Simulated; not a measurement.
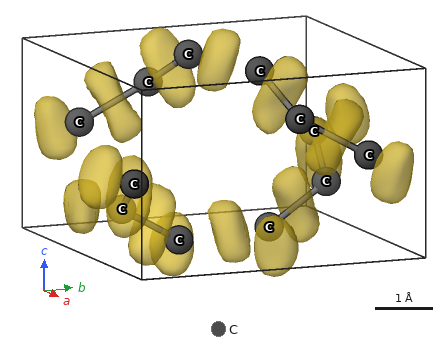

The picture shows: C. Isosurface of the electron localisation function at 0.8 (yellow), seen slightly off an axis. Only the valence region is drawn (cores and ρ < 0.01 e/Å³ removed). Sticks mark near contacts.

Space group P-4n2; a structure generated by program, which may or may not match a known phase.

Method: DFT PBE, scalar-relativistic, plane waves, PAW.

In a PAW calculation such maps are meaningful between the atoms, not at the nuclei.

Question: Where are the electrons localised?

Answer: At this value the surface marks out 18 regions between bonded C–C atoms, counted in one cell of 12 atoms. Any copies at cell faces, edges or corners count once.

Values along some short contacts:
C–C (1.40 Å): the ELF peaks at about 0.95 between the atoms. C–C (1.47 Å): the ELF peaks at about 0.90 between the atoms.

Question: Metal or insulator at this level of theory?

Answer: It is metallic or semimetallic at this level of theory: no gap opens.

Time and hardware: the PBE single point behind this (12 atoms in its input) needed 2.6 min (wall time) on one thread of Arm Neoverse V2, with a peak memory of 0.77 GiB. The host was shared, and the program was a development build.
